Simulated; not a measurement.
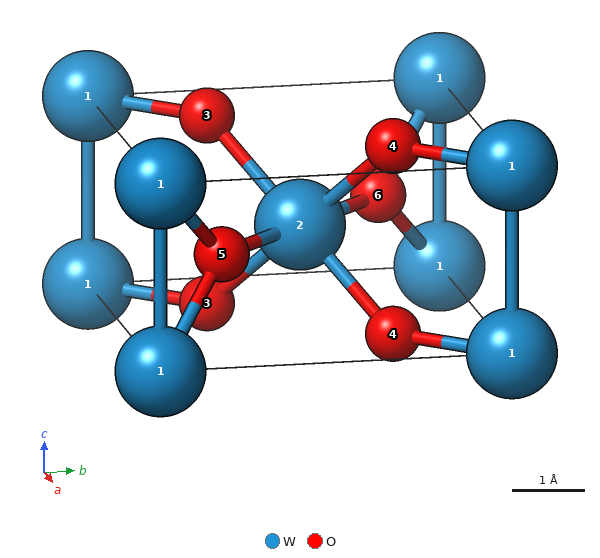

**Figure 1.** The input geometry (ball-and-stick view of the cell of the calculation, seen slightly off an axis; atoms are numbered from 1 in the order of the input).

## Run report: WO$_{2}$, single-point calculation (part 1 of 2)

- system: WO$_{2}$ (P4₂/mnm, 6 atoms in the cell)
- method: DFT PBE+U, scalar-relativistic, plane waves, PAW, Ueff = 5 eV on W d

The structure was built on a prototype by a generator; it need not be a known phase. The run did not end well. It belongs to a series of runs on one base structure; here: large parallel starting moments. Figures and captions count atoms from 1; the log counts them from 0 in places.

### The input
```yaml
crystal:
  lattice:
    - [4.9967814357, 0.0, 0.0]
    - [0.0, 4.9967814357, 0.0]
    - [0.0, 0.0, 2.6997865185]
  atoms:
    - { symbol: W, position: [0.0, 0.0, 0.0], spin: 2.5 }
    - { symbol: W, position: [0.5, 0.5, 0.5], spin: 2.5 }
    - { symbol: O, position: [0.2804788777, 0.2804788777, 0.0] }
    - { symbol: O, position: [0.7195211223, 0.7195211223, 0.0] }
    - { symbol: O, position: [0.7804788777, 0.2195211223, 0.5] }
    - { symbol: O, position: [0.2195211223, 0.7804788777, 0.5] }
basis:
  ecutwfc: 420
kpoints:
  mp_grid: { grid: [8, 8, 14] }
hamiltonian:
  xc: pbe
  hubbard: { sites: [{ species: W, l: d, u_eff: 5.0 }] }
scf:
  occupations: { method: gaussian, width: 0.05 }
output:
  forces: true
  stress: true
  eigenvalues: true
  populations: true
magnetization:
  spin_polarized: true
```

Launch command:
```bash
dft run input.yaml --threads 1 --pin off --max-ram 2560MiB --backend cpu --events-out ev --progress --plain --runs-dir out
```

### What the program printed
```
W: projections on atomic orbitals take those of the free atom [Kr 4d10 4f14] 5s2 5p6 5d4 6s2, of charge +0.00 (hamiltonian.pseudopotentials.projection_atoms); the dataset's partial waves leave at most 6.5e-5 of an orbital's norm unspanned inside its sphere
O: projections on atomic orbitals take those of the free atom [He] 2s2 2p4, of charge +0.00 (hamiltonian.pseudopotentials.projection_atoms); the dataset's partial waves leave at most 1.9e-8 of an orbital's norm unspanned inside its sphere
Engine: dft, x86_64-unknown-linux-gnu
Pseudopotentials: kind: paw
Pseudopotential: W, paw, valence charge 14, recommended cutoff 420 eV (normal), W.paw
Pseudopotential: O, paw, valence charge 6, recommended cutoff 420 eV (normal), O.paw
Functional definition: PBE
  parameter kappa = 0.804
  parameter beta = 0.06672455060314922
  exchange = pbe_x(kappa = kappa, mu = beta*pi^2/3)
  correlation = pbe_c(beta = beta)
Crystal: 6 atoms, lattice volume = 67.408 Å³
Basis set: ecut = 420 eV, 1333 PW (Γ), exchange–correlation on 72×72×40 points (8 copies of the dense FFT grid, shifted against one another)
Bands: 35, of which v1, the nominal top of the filled ones, is band 26 counted from 1 (25 counted from 0)
Symmetry: 16 space group operations
Space group: P42/mnm (ITA 136), of the structure as read, at distance tolerance 4.1e-5 Å
Magnetic group: BNS 136.495 (UNI 1155), of the structure as read, at distance tolerance 4.1e-5 Å
k-points: 120 of 896
Non-local potential: W, projectors of the file, l = 0: 3, l = 1: 2, l = 2: 2, l = 3: 1
Non-local potential: O, projectors of the file, l = 0: 2, l = 1: 2, l = 2: 1
PAW form: soft (Blöchl's): semilocal exchange-correlation on the pseudo side does not see the compensation charge
PAW one-centre angular grid: W, 590 points (default); XC on 64 Gauss nodes
PAW one-centre angular grid: O, 110 points (default); XC on 64 Gauss nodes
Initial density: superposition of atomic densities (chi_scale 0.1, normalization cell, long waves kept (reshape's long-wave potential 0.00 eV rms))
Starting moments: Σ|m| = 5 μB on 2 of 6 sites
Initial wavefunctions: pseudopotential atomic-orbital guess
Functional: x = pbe(κ = 0.804, μ = 0.2195149727645171), c = pbe(β = 0.06672455060314922)
SCF iter   1: F=—  HF=-23029.812373 eV  |F-HF|=—  |Δ(HF+E_count)|=         —  Δρ=8.79e-2 (↑8.79e-2 ↓8.36e-2)  dr2=1.15e1  dr2_m=1.98e0  M=2.937 μB ∫|m|=3.515 μB  β_m=0.30  ethr=3.10e-3  ⟨swp⟩=6.0  Hψ=35742  notcnv=0  defer=1
preconditioner: auto → Kerker (q_TF=auto, 2.613 Å⁻¹)  [metal: Δε(μ)=0.015 eV  Ē_g=13.991 eV  σ=0.050 eV  W_gap=0.17  n_scr=14 (ndim 8)  ℏωp=27.1 eV  f_vac=0.000  D(μ)=2.05/eV (n_scr^D=10)]
spin=Collinear: Kerker preconditioning applied to the charge; magnetization (m = ρ↑ − ρ↓) channel mixes plain (no charge-response kernel on spin).
SCF iter   2: F=—  HF=-23028.544203 eV  |F-HF|=—  |Δ(HF+E_count)|=    1.27e0  Δρ=5.37e-2 (↑5.37e-2 ↓5.06e-2)  dr2=2.91e0  dr2_m=1.02e0  M=2.783 μB ∫|m|=3.451 μB  β_m=0.30  ethr=3.10e-3  ⟨swp⟩=2.1  Hψ=15784  notcnv=0  defer=555
SCF iter   3: F=—  HF=-23028.505853 eV  |F-HF|=—  |Δ(HF+E_count)|=   3.84e-2  Δρ=3.48e-2 (↑3.48e-2 ↓3.40e-2)  dr2=3.17e-1  dr2_m=5.43e-1  M=2.609 μB ∫|m|=3.406 μB  β_m=0.30  ethr=3.10e-3  ⟨swp⟩=2.3  Hψ=14088  notcnv=0  defer=550
SCF iter   4: F=—  HF=-23028.854624 eV  |F-HF|=—  |Δ(HF+E_count)|=   3.49e-1  Δρ=2.31e-2 (↑2.24e-2 ↓2.31e-2)  dr2=1.08e-1  dr2_m=2.96e-1  M=2.571 μB ∫|m|=3.313 μB  β_m=0.30  ethr=6.10e-4  ⟨swp⟩=2.7  Hψ=15630  notcnv=0  defer=556
SCF iter   5: F=—  HF=-23029.062698 eV  |F-HF|=—  |Δ(HF+E_count)|=   2.08e-1  Δρ=1.67e-2 (↑1.54e-2 ↓1.67e-2)  dr2=3.39e-2  dr2_m=1.53e-1  M=2.570 μB ∫|m|=3.281 μB  β_m=0.30  ethr=2.07e-4  ⟨swp⟩=2.1  Hψ=13563  notcnv=0  defer=556
SCF iter   6: F=—  HF=-23029.194553 eV  |F-HF|=—  |Δ(HF+E_count)|=   1.32e-1  Δρ=1.30e-2 (↑1.30e-2 ↓1.14e-2)  dr2=6.22e-3  dr2_m=9.05e-2  M=2.556 μB ∫|m|=3.198 μB  β_m=0.30  ethr=6.51e-5  ⟨swp⟩=2.3  Hψ=15978  notcnv=0  defer=545
SCF iter   7: F=—  HF=-23029.287251 eV  |F-HF|=—  |Δ(HF+E_count)|=   9.27e-2  Δρ=1.05e-2 (↑1.05e-2 ↓8.77e-3)  dr2=3.02e-3  dr2_m=5.64e-2  M=2.510 μB ∫|m|=3.115 μB  β_m=0.30  ethr=1.20e-5  ⟨swp⟩=2.1  Hψ=13617  notcnv=0  defer=544
Mixer restart at iter 7: flushing history
spin-set hold released at iteration 7 (site moments contracting): the magnetisation degrees of freedom join the quasi-Newton model from the next iteration; the mixer history was flushed
SCF iter   8: F=—  HF=-23029.357263 eV  |F-HF|=—  |Δ(HF+E_count)|=   7.00e-2  Δρ=8.99e-3 (↑8.99e-3 ↓7.02e-3)  dr2=4.68e-3  dr2_m=3.83e-2  M=2.459 μB ∫|m|=3.027 μB  β_m=0.41  ethr=5.80e-6  ⟨swp⟩=2.1  Hψ=12870  notcnv=0  defer=544
SCF iter   9: F=—  HF=-23029.527819 eV  |F-HF|=—  |Δ(HF+E_count)|=   1.71e-1  Δρ=5.73e-3 (↑5.73e-3 ↓2.73e-3)  dr2=7.52e-3  dr2_m=9.35e-3  M=2.345 μB ∫|m|=2.711 μB  β_m=0.82  ethr=5.80e-6  ⟨swp⟩=2.8  Hψ=17931  notcnv=0  defer=504
SCF iter  10: F=—  HF=-23029.599454 eV  |F-HF|=—  |Δ(HF+E_count)|=   7.16e-2  Δρ=2.70e-3 (↑2.08e-3 ↓2.70e-3)  dr2=3.33e-3  dr2_m=2.27e-3  M=2.220 μB ∫|m|=2.367 μB  β_m=0.82  ethr=5.80e-6  ⟨swp⟩=2.7  Hψ=18445  notcnv=0  defer=537
SCF iter  11: F=—  HF=-23029.605882 eV  |F-HF|=—  |Δ(HF+E_count)|=   6.43e-3  Δρ=1.20e-3 (↑1.20e-3 ↓6.43e-4)  dr2=3.12e-4  dr2_m=4.50e-4  M=2.197 μB ∫|m|=2.288 μB  β_m=0.91  ethr=5.80e-6  ⟨swp⟩=2.3  Hψ=15557  notcnv=0  defer=521
SCF iter  12: F=—  HF=-23029.607244 eV  |F-HF|=—  |Δ(HF+E_count)|=   1.36e-3  Δρ=7.04e-4 (↑5.81e-4 ↓7.04e-4)  dr2=2.02e-4  dr2_m=1.91e-4  M=2.167 μB ∫|m|=2.255 μB  β_m=0.96  ethr=6.01e-7  ⟨swp⟩=2.2  Hψ=13485  notcnv=0  defer=517
SCF iter  13: F=—  HF=-23029.609118 eV  |F-HF|=—  |Δ(HF+E_count)|=   1.87e-3  Δρ=8.41e-4 (↑8.36e-4 ↓8.41e-4)  dr2=1.40e-5  dr2_m=4.29e-4  M=2.103 μB ∫|m|=2.196 μB  β_m=0.95  ethr=3.89e-7  ⟨swp⟩=2.1  Hψ=13785  notcnv=0  defer=513
SCF iter  14: F=—  HF=-23029.615438 eV  |F-HF|=—  |Δ(HF+E_count)|=   6.32e-3  Δρ=7.03e-4 (↑7.03e-4 ↓5.09e-4)  dr2=5.78e-5  dr2_m=2.14e-4  M=2.000 μB ∫|m|=2.095 μB  β_m=0.87  ethr=2.70e-8  ⟨swp⟩=3.8  Hψ=21107  notcnv=0  defer=513
SCF iter  15: F=—  HF=-23029.612920 eV  |F-HF|=—  |Δ(HF+E_count)|=   2.52e-3  Δρ=1.42e-3 (↑1.42e-3 ↓1.35e-3)  dr2=9.98e-5  dr2_m=1.15e-3  M=2.000 μB ∫|m|=2.094 μB  β_m=0.91  ethr=2.70e-8  ⟨swp⟩=3.5  Hψ=21298  notcnv=0  defer=515  recentre
SCF iter  16: F=—  HF=-23029.614420 eV  |F-HF|=—  |Δ(HF+E_count)|=   1.50e-3  Δρ=9.15e-4 (↑9.03e-4 ↓9.15e-4)  dr2=2.05e-5  dr2_m=5.00e-4  M=2.006 μB ∫|m|=2.109 μB  β_m=0.74  ethr=2.70e-8  ⟨swp⟩=3.6  Hψ=21069  notcnv=0  defer=515
SCF iter  17: F=—  HF=-23029.616086 eV  |F-HF|=—  |Δ(HF+E_count)|=   1.67e-3  Δρ=2.19e-4 (↑2.19e-4 ↓2.18e-4)  dr2=3.16e-6  dr2_m=2.75e-5  M=2.000 μB ∫|m|=2.097 μB  β_m=0.66  ethr=2.70e-8  ⟨swp⟩=3.0  Hψ=18438  notcnv=0  defer=522
SCF iter  18: F=—  HF=-23029.615857 eV  |F-HF|=—  |Δ(HF+E_count)|=   2.30e-4  Δρ=4.29e-4 (↑4.07e-4 ↓4.29e-4)  dr2=4.25e-6  dr2_m=1.05e-4  M=2.000 μB ∫|m|=2.095 μB  β_m=0.83  ethr=6.07e-9  ⟨swp⟩=2.6  Hψ=15477  notcnv=0  defer=526  recentre
SCF iter  19: F=—  HF=-23029.616145 eV  |F-HF|=—  |Δ(HF+E_count)|=   2.88e-4  Δρ=7.44e-5 (↑7.44e-5 ↓6.84e-5)  dr2=1.12e-7  dr2_m=3.12e-6  M=2.000 μB ∫|m|=2.099 μB  β_m=0.92  ethr=6.07e-9  ⟨swp⟩=3.1  Hψ=17406  notcnv=0  defer=526
SCF iter  20: F=—  HF=-23029.616145 eV  |F-HF|=—  |Δ(HF+E_count)|=   1.73e-7  Δρ=8.43e-5 (↑8.03e-5 ↓8.43e-5)  dr2=2.78e-7  dr2_m=4.04e-6  M=2.000 μB ∫|m|=2.097 μB  β_m=0.92  ethr=1.92e-10  ⟨swp⟩=12.6  Hψ=44562  notcnv=0
SCF iter  21: F=—  HF=-23029.616154 eV  |F-HF|=—  |Δ(HF+E_count)|=   9.76e-6  Δρ=3.11e-5 (↑2.83e-5 ↓3.11e-5)  dr2=3.12e-8  dr2_m=5.28e-7  M=2.000 μB ∫|m|=2.098 μB  β_m=0.75  ethr=1.92e-10  ⟨swp⟩=3.6  Hψ=34713  notcnv=0
iter 22 did not close the SCF: its close was put off for a magnetic moment that had not settled (scf_convergence_deferred on its scf_iter line)
SCF iter  22: F=-23029.616156 eV  HF=-23029.616156 eV  |F-HF|=4.99e-9  |Δ(HF+E_count)|=   1.46e-6  Δρ=2.27e-6 (↑1.93e-6 ↓2.27e-6)  dr2=1.53e-9  dr2_m=2.23e-9  M=2.000 μB ∫|m|=2.098 μB  β_m=0.88  ethr=6.01e-11  ⟨swp⟩=5.3  Hψ=29541  notcnv=0
SCF iter  23: F=-23029.616156 eV  HF=-23029.616156 eV  |F-HF|=8.37e-11  |Δ(HF+E_count)|=   5.92e-9  Δρ=2.69e-7 (↑2.10e-7 ↓2.69e-7)  dr2=1.63e-10  dr2_m=1.50e-11  M=2.000 μB ∫|m|=2.098 μB  ethr=2.94e-12  ⟨swp⟩=1.0  Hψ=22707  notcnv=0
SCF 1 converged in 23 iterations: F = -23029.616156 eV  dr2 = 1.63e-10
  greatest PAW one-centre occupation: 1.000 electrons in one spin orbital (limit 2), on the W atom at site 1 (counted from 0), in its partial waves of l = 0
Symmetry: 8 space group operations
k-points: 200 of 896
Initial density: read from a saved state, or passed on in memory by an earlier SCF of this step, an earlier step, the calling program or the single point that the run made first
Starting moments: Σ|m| = 5 μB on 2 of 6 sites; this step starts from the density that it was given
```

Run time: the PBE+U single point behind this (6 atoms in its input) was stopped at its time limit after 8.4 min of wall time on one thread of Intel Xeon Platinum 8488C (Sapphire Rapids), with a peak memory of 1.9 GiB. The host was shared, and the program was a development build.
